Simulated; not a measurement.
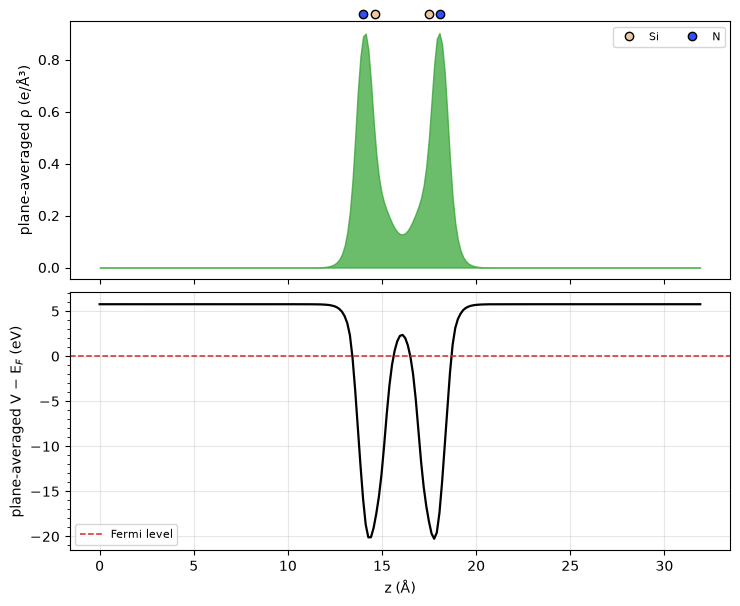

Figure. SiN. Plane average of the electrostatic potential energy of an electron and of the valence electron density across the slab. Circles mark the heights of the atoms.

A structure generated by program, which may or may not match a known phase.

The calculation used DFT PBE, scalar-relativistic, plane waves, PAW.

The density is the valence pseudo-density of a PAW calculation; it isn't the true density close to the nuclei.

How far below the vacuum level is the Fermi level?

The potential is flat in the vacuum, 5.77 eV above the Fermi level; this is the work function, the same on both faces.

How thick is the slab, and how wide the vacuum?

The outermost nuclei are 4.1 Å apart, in 4 atomic planes; the rest of the cell's height, 27.9 Å, is vacuum.

Cost: the PBE single point behind this (4 atoms in its input) took 68 s of wall time on one thread of Arm Neoverse V1, with a peak memory of 0.46 GiB. The host was shared with other jobs. The program was a development build.
